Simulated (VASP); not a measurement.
## Mending a single-point calculation on ScAlN2

System: ScAlN2 (P3m1, 4 atoms in the cell).
Method of run A: DFT, plane waves, PAW, settings varied from a PBE run (VASP 6.6.1).

The structure was built on a prototype by a generator; it need not be a known phase. The run did not end well. The geometry comes from this level: r2SCAN (a point of a series of strains). 

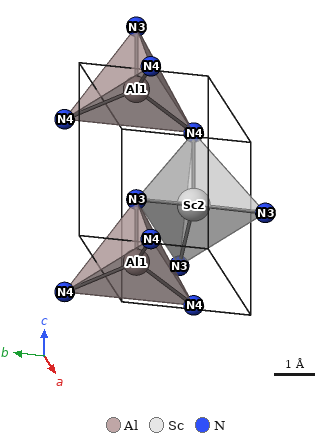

Fig. 1: The structure (polyhedral view of the cell of the calculation, seen at an oblique angle; polyhedra are completed across the faces of the cell; atoms are numbered from 1 in the order of the input).

**INCAR, run A**
```
ENCUT = 520.000000
SIGMA = 0.020000
EDIFF = 1.00e-07
GGA = PE
PREC = Accurate
IBRION = -1
ISIF = 2
ISMEAR = -1
NBANDS = 20
NSW = 0
LASPH = .TRUE.
LCHARG = .FALSE.
LWAVE = .FALSE.
LREAL = .FALSE.
NELM = 84
ALGO = Damped
TIME = 8.0
```

**KPOINTS, run A**
```
KPOINTS created by Atomic Simulation Environment
0
Gamma
12 12 6
0 0 0
```

**POSCAR, run A**
```
Al Sc N
 1.0000000000000000
     3.3342578767054487   -0.0000000000288675    0.0000000000000000
    -1.6671289383277244    2.8875520240097154    0.0000000000000000
     0.0000000000000000    0.0000000000000000    5.1852430467000001
 Al  Sc  N
   1   1   2
Cartesian
  0.0000000000166665  1.9250346826635210 -0.0033719471298004
  1.6671289383610577  0.9625173413173268  2.5177234774288193
  0.0000000000166665  1.9250346826635210  1.8772706283074652
  1.6671289383610577  0.9625173413173268  4.6825531731185182
```

Launched with:
```bash
mpirun -np 1 vasp_std
```

Hardware: 1 CPU thread, shared host.

**OSZICAR and lines of OUTCAR (run A)**
```
N       E                     dE             d eps       ncg     rms           ort
DAV:   1     0.416153922892E+03    0.41615E+03   -0.10801E+04  2000   0.134E+03
DAV:   2     0.616385044796E+02   -0.35452E+03   -0.34311E+03  2000   0.454E+02
DAV:   3    -0.219623194040E+02   -0.83601E+02   -0.79584E+02  2000   0.208E+02
DAV:   4    -0.365567975632E+02   -0.14594E+02   -0.14189E+02  2000   0.927E+01
DAV:   5    -0.392440413613E+02   -0.26872E+01   -0.26459E+01  2000   0.361E+01
SDA:   6    -0.181402553356E+02    0.21104E+02   -0.57682E+03  2000   0.721E+02   0.000E+00
DMP:   7     0.134509875066E+04    0.13632E+04   -0.37455E+05  2000   0.470E+04   0.495E+02
[...]
DMP:  76     0.795041424135E+03    0.11293E+03   -0.21564E+04  2000   0.246E+03  -0.717E+02
DMP:  77     0.737567649289E+03   -0.57474E+02   -0.19352E+04  2000   0.228E+03  -0.430E+02
DMP:  78     0.845355330709E+03    0.10779E+03   -0.21583E+04  2000   0.246E+03  -0.702E+02
DMP:  79     0.779522128289E+03   -0.65833E+02   -0.19656E+04  2000   0.232E+03  -0.413E+02
DMP:  80     0.917913013513E+03    0.13839E+03   -0.21237E+04  2000   0.243E+03  -0.686E+02
DMP:  81     0.807531260002E+03   -0.11038E+03   -0.19576E+04  2000   0.231E+03  -0.411E+02
DMP:  82     0.983484089650E+03    0.17595E+03   -0.20510E+04  2000   0.234E+03  -0.674E+02
DMP:  83     0.831932667135E+03   -0.15155E+03   -0.19170E+04  2000   0.225E+03  -0.441E+02
DMP:  84     0.102085712250E+04    0.18892E+03   -0.19179E+04  2000   0.218E+03  -0.655E+02
   1 F= 0.10208571E+04 E0= 0.10208571E+04  d E =0.000000E+00
[... from OUTCAR:]
   NELECT =      24.0000    total number of electrons
  free  energy   TOTEN  =      1020.8571224983 eV
  energy  without entropy=     1020.8571224983  energy(sigma->0) =     1020.85712250
es evaluated       |
|     might not be reliable so examine the results carefully. If you find     |
|     spurious results, we suggest increasing NELM, if you were close to      |
|     convergence or switching to a different ALGO or adjusting the           |
|     density mixing parameters otherwise.                                    |
|                                                                             |
 -----------------------------------------------------------------------------
```

Diagnose this run and give a change of the input that cures it.

Answer. Some settings of this run were drawn to be unusual or wrong (NELM = 84; ALGO = Damped; TIME = 8.0). The run did not converge. Its last values aren't those of a finished run.

A run of the same system that converges differs from this input as follows (lines with − go, lines with + come):
```diff
+NELM = 120
-NELM = 84
-ALGO = Damped
-TIME = 8.0
```

**OSZICAR and lines of OUTCAR (run B)**
```
N       E                     dE             d eps       ncg     rms          rms(c)
DAV:   1     0.248830155764E+03    0.24883E+03   -0.11992E+04  4008   0.121E+03
DAV:   2    -0.109834763924E+02   -0.25981E+03   -0.25166E+03  4176   0.380E+02
DAV:   3    -0.391263901534E+02   -0.28143E+02   -0.27558E+02  5948   0.121E+02
DAV:   4    -0.400016409417E+02   -0.87525E+00   -0.87318E+00  6128   0.225E+01
DAV:   5    -0.400104960010E+02   -0.88551E-02   -0.88535E-02  4904   0.191E+00    0.189E+01
DAV:   6    -0.324554714302E+02    0.75550E+01   -0.34671E+01  6504   0.483E+01    0.729E+00
DAV:   7    -0.324277641114E+02    0.27707E-01   -0.17325E+00  5928   0.123E+01    0.522E+00
[...]
       N       E                     dE             ncg
DAV:   1     0.351210226159E+04   -0.39329E+04      248
DAV:   2     0.214481561682E+04   -0.13673E+04      240
DAV:   3     0.200600720824E+04   -0.13881E+03      364
DAV:   4     0.200164572692E+04   -0.43615E+01      324
DAV:   5     0.200155588778E+04   -0.89839E-01      316
DAV:   6     0.200155466926E+04   -0.12185E-02      376
DAV:   7     0.200155462801E+04   -0.41247E-04      320
DAV:   8     0.200155462773E+04   -0.28723E-06      276
DAV:   9     0.200155462772E+04   -0.64388E-08      192
[... from OUTCAR:]
   NELECT =      24.0000    total number of electrons
 E-fermi :   4.5456
  free  energy   TOTEN  =       -32.3893080183 eV
  energy  without entropy=      -32.3893080183  energy(sigma->0) =      -32.38930802
```

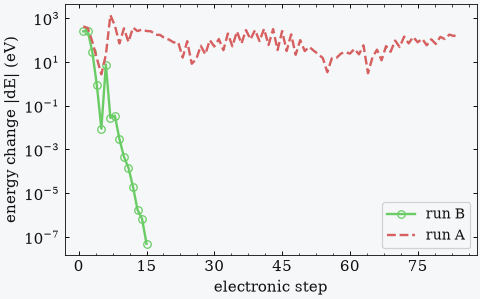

Fig. 2: Convergence of the two runs: energy change |dE| against the electronic step. Run B takes 15 steps in all, and run A stops after 84.

**The two runs side by side**

| quantity | run A | run B |
| --- | --- | --- |
| outcome | not converged | converged |
| free energy per atom (eV) | – | −8.0973 |
| gap on the mesh (eV) | – | 3.19 |
| pressure (GPa) | – | 1.34 |
| volume per atom (Å³) | – | 12.48 |
| largest force (eV/Å) | – | 0.125 |
| SCF iterations | – | 15 |
| irreducible k-points | – | 100 |

Time and hardware: of two timed runs behind this (inputs of 4 atoms; 1 unconverged or failed), the shorter lasted 49 s of wall time and the longer 2.4 min, on one MPI rank of Intel Xeon 6975P-C. The machines were shared, so the times are rough.
